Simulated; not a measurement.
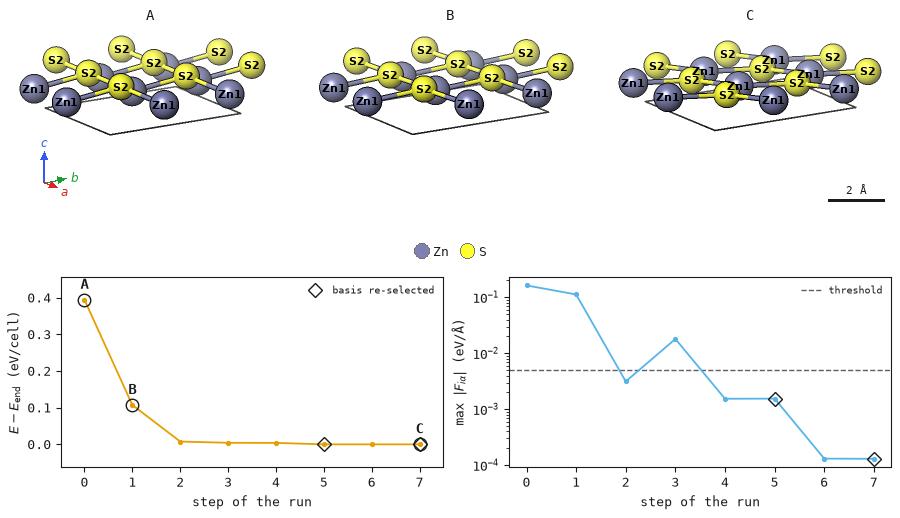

Frames of a relaxation of a slab of composition ZnS, marked on the history of the run. Style: ball-and-stick. Shown: the 2 × 2 repeat of the cell, outlined in the plane, without the vacuum, slightly off an axis.

These are results of DFT PBE, scalar-relativistic, plane waves, PAW, not measurements. Settings: plane-wave cutoff 420 eV; k-point mesh 6 × 6 × 1; occupations gaussian; smearing width 0.02 eV; no spin polarisation; cell and atoms relaxed; force threshold 0.005 eV/Å; at most 80 steps.

> Describe the path.

The largest moves relative to the cell and the layer's centre, 0.23 Å, are those of Zn1 and S2. Zn1 goes along the normal (+c). By element the largest moves are Zn 0.23 Å, S 0.23 Å. In the plane the drawn cell goes a 7.211 → 7.772 Å (+7.8 %), b 7.211 → 7.772 Å (+7.8 %). Near-neighbour distances that change, for instance: Zn1–S2 2.134 → 2.244 Å. Among the angles between lasting bonds that change: S2–Zn1–S2 115.3° → 120.0°, Zn1–S2–Zn1 115.3° → 120.0°. The energy falls by 0.394 eV per cell of the calculation in 5 accepted moves (7 points after the start). Largest force component: 0.16 eV/Å at the start, 0.00013 eV/Å at the end. The SCF was repeated twice at an unchanged geometry on a basis and grid sized afresh for the cell, which shifted the energy by 4.0 meV per cell of the calculation at most. The program noted that it reset the height of the cell. Energy changes below include the shifts from bases selected anew. From step 0 to 1: Zn and S atoms move most (0.06 Å), energy −0.287 eV per cell of the calculation. From step 1 to 7: Zn and S atoms move most (0.18 Å), energy −0.107 eV per cell of the calculation.

| step | E − E(0), meV/atom | largest force component, eV/Å | note |
| --- | --- | --- | --- |
| 0 | 0.00 | 0.1628 |  |
| 1 | -143.48 | 0.1122 |  |
| 2 | -193.26 | 0.0031 |  |
| 3 | -194.95 | 0.0180 |  |
| 4 | -195.10 | 0.0015 |  |
| 5 | -197.08 | 0.0015 | same geometry, new basis |
| 6 | -197.08 | 0.0001 |  |
| 7 | -197.08 | 0.0001 | same geometry, new basis |

Cost: a run of the PBE cell relaxation behind this (2 atoms in its input) took 4.8 s of wall time on 4 threads of AMD EPYC 9R45 (Zen 5), with a peak memory of 0.59 GiB. The command was `dft run input.yaml --threads 4 --pin off --max-ram 11264MiB --backend cpu --events-out ev --progress --plain --runs-dir out`. The host was shared, and the program was a development build.
